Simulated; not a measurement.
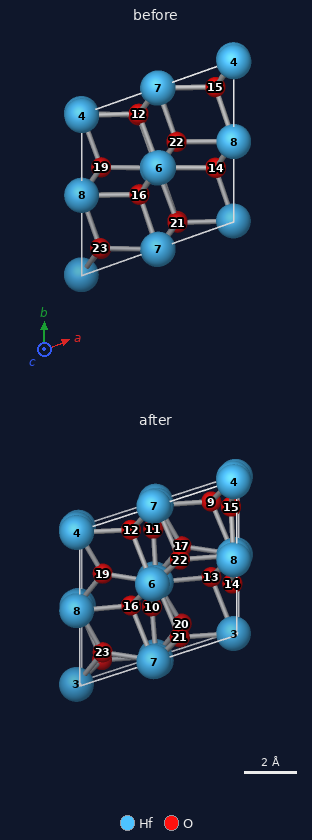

The structure of solid Hf8O15 (a generated structure, set up in P1) (coarse preliminary run) before (top) and after (bottom) a relaxation, at one scale.

A ball-and-stick model of the cell of the calculation, reduced to other axes, seen along the c axis. Lengths and directions refer to the drawn axes.

Case: 1 of 16 O atoms taken out at random.

The calculation used DFT PBE, scalar-relativistic, plane waves, PAW. Set-up: plane-wave cutoff 420 eV; k-point mesh 2 × 2 × 2; occupations gaussian; smearing width 0.1 eV; mesh shifted by (0.5, 0.5, 0.5); no spin polarisation; cell and atoms relaxed; force threshold 0.04 eV/Å; at most 50 steps.

Summarise the run.

Answer. After 17 accepted moves (22 points after the start) the energy has fallen by 1.225 eV per cell of the calculation. The largest force component goes from 0.86 to 0.0054 eV/Å. Pressure: −0.90 GPa at the start and 0.00 GPa at the end. The line search rejected the trial steps at points 8, 13 of the run, counted from 0. At 3 points the geometry stayed and the basis and grid were re-selected for the new cell (energy shift of 63.2 meV per cell of the calculation at most each time). The atom that moves furthest relative to the cell is an O atom (0.55 Å roughly along [2 −1 0]). Largest moves by element: O 0.55 Å, Hf 0.30 Å. Cell: a 7.209 → 7.299 Å (+1.2 %), b 7.209 → 6.941 Å (−3.7 %), c 7.209 → 7.303 Å (+1.3 %), α 60.0° → 61.6°, β 60.0° → 62.1°, γ 60.0° → 61.6°. Volume +2.7 %. Some distances before and after: Hf–O 2.217 → 3.094 Å, Hf–O 2.202 → 2.987 Å, Hf–O 2.222 → 2.987 Å, Hf–O 2.239 → 2.908 Å. Near contacts open, among them: Hf–O (2.20 → 2.97 Å), Hf–O (2.20 → 2.99 Å), Hf–O (2.21 → 2.99 Å), Hf–O (2.22 → 2.99 Å). Bond angles that change, for instance: O–Hf–O 179.2° → 153.1°, O–Hf–O 111.7° → 87.3°, O–Hf–O 179.2° → 155.1°. The space group (tolerance 0.01 Å) goes from P1 (No. 1) to Cm (No. 8).

The PBE cell relaxation behind this (23 atoms in its input) took 3.6 min on 4 threads of Arm Neoverse V2, with a peak memory of 1.2 GiB. The command was `dft run input.yaml --threads 4 --pin off --max-ram 9216MiB --backend cpu --events-out ev --progress --plain --runs-dir out`. The host was shared, so the time is rough. The program was a development build.
